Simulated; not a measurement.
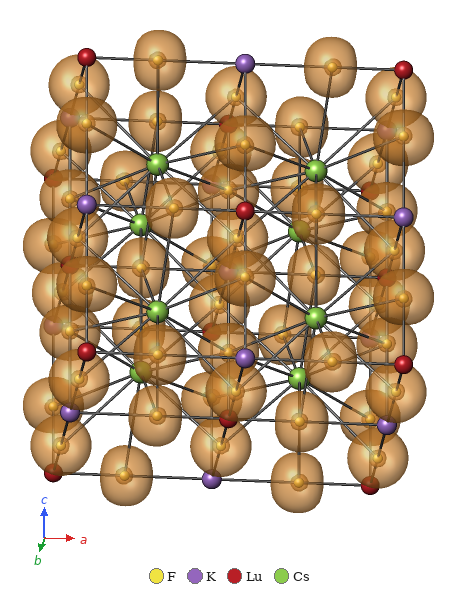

The picture shows: Cs₂KLuF₆. Isosurface of the ELF at 0.65 (orange), seen at an oblique angle. Core shells are left out. Sticks mark near contacts.

Space group Fm-3m; built by placing these elements on a known structure type.

Level of theory: DFT, PAW plane waves, PBE.

Core electrons are frozen (PAW), and the valence fields are smoothed inside the atomic spheres.

```
CELL_PARAMETERS angstrom
9.54307 0.00000 0.00000
0.00000 9.54307 0.00000
0.00000 0.00000 9.54307
ATOMIC_POSITIONS crystal
F 0.22500 0.00000 0.00000
F 0.72500 0.50000 0.00000
F 0.72500 0.00000 0.50000
F 0.22500 0.50000 0.50000
F 0.00000 0.22500 0.00000
F 0.50000 0.72500 0.00000
F 0.50000 0.22500 0.50000
F 0.00000 0.72500 0.50000
F 0.77500 0.00000 0.00000
F 0.27500 0.50000 0.00000
F 0.27500 0.00000 0.50000
F 0.77500 0.50000 0.50000
F 0.50000 0.27500 0.00000
F 0.00000 0.77500 0.00000
F 0.00000 0.27500 0.50000
F 0.50000 0.77500 0.50000
F 0.00000 0.00000 0.22500
F 0.50000 0.50000 0.22500
F 0.50000 0.00000 0.72500
F 0.00000 0.50000 0.72500
F 0.50000 0.00000 0.27500
F 0.00000 0.50000 0.27500
F 0.00000 0.00000 0.77500
F 0.50000 0.50000 0.77500
K 0.50000 0.00000 0.00000
K 0.00000 0.50000 0.00000
K 0.00000 0.00000 0.50000
K 0.50000 0.50000 0.50000
Lu 0.00000 0.00000 0.00000
Lu 0.50000 0.50000 0.00000
Lu 0.50000 0.00000 0.50000
Lu 0.00000 0.50000 0.50000
Cs 0.25000 0.25000 0.25000
Cs 0.75000 0.75000 0.25000
Cs 0.75000 0.25000 0.75000
Cs 0.25000 0.75000 0.75000
Cs 0.75000 0.25000 0.25000
Cs 0.25000 0.75000 0.25000
Cs 0.25000 0.25000 0.75000
Cs 0.75000 0.75000 0.75000
```

What do the ELF domains correspond to?

The ELF exceeds this value in 24 regions wrapped around F (the valence shell of each), counted in one cell of 40 atoms. Any copies at cell faces, edges or corners count once. Profiles from the grid: Lu–F (2.15 Å): the ELF peaks at about 0.80 in the valence shell of F, 0.6 Å from its nucleus, and drops to about 0.10 between the two atoms: no localised pair shows between them. K–F (2.62 Å): the ELF is about 0.05 at the midpoint; an ionic contact with no shared pair.

Does the calculation give a band gap?

It is gapped, with a Kohn–Sham gap of 5.7 eV at the computed k-points (the band edges may lie off the mesh, which would make the gap smaller).

Cost: the run behind this (10 atoms in its input) took 73 s of wall time on one thread (processor not recorded). The program was a development build.
